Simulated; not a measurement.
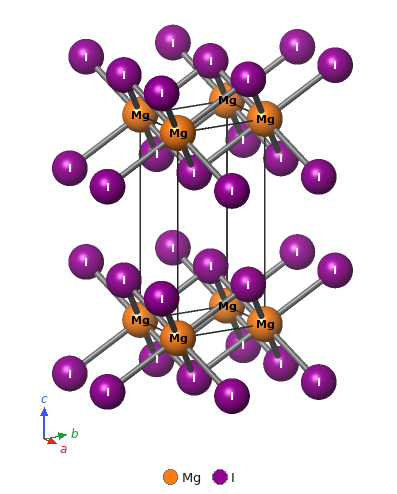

The image is a ball-and-stick drawing of a crystal, viewed slightly off an axis. The conventional unit cell is drawn as a box. Outside the box, the atoms bonded to those within are drawn.

MgI$_{2}$, cadmium iodide (CdI₂, 1T) type, space group P-3m1 (No. 164), a = 4.157 Å, b = 4.157 Å, c = 6.761 Å, α = 90.00°, β = 90.00°, γ = 120.00°. The structure was taken from a structure type filled with these elements by a generator (whether the compound takes this form wasn't checked). The cell was then strained or its atoms displaced on purpose. The program was used for an electronic-structure calculation on it.

This one geometry was computed with an electronic-structure code (DFT, plane waves, PAW) at three levels of theory: HSE06, r2SCAN and PBE.

How does the band gap change with the level of theory?

PBE: a gap of 3.44 eV, indirect; r2SCAN: a gap of 4.05 eV, indirect; HSE06: a gap of 4.38 eV, indirect.

Collect the results in a table.

| level | cutoff (eV) | k-mesh of the run's cell | gap (eV) | pressure (GPa) |
| --- | --- | --- | --- | --- |
| HSE06 | 420 | 6×6×4 | 4.38 | 0.7 |
| r2SCAN | 500 | 12×12×4 | 4.05 | 0.9 |
| PBE | 420 | 12×12×4 | 3.44 | 1.4 |

Gaps are taken on the k-mesh, the band path or extra points of each run.

Wall times with 3 atoms in the input: PBE single point, 3.2 s; r2SCAN single point, 7.2 s; HSE06 single point, 78 s. They ran on 4 threads (processor not recorded). The times give a sense of scale, and aren't a controlled comparison. The program was a development build.
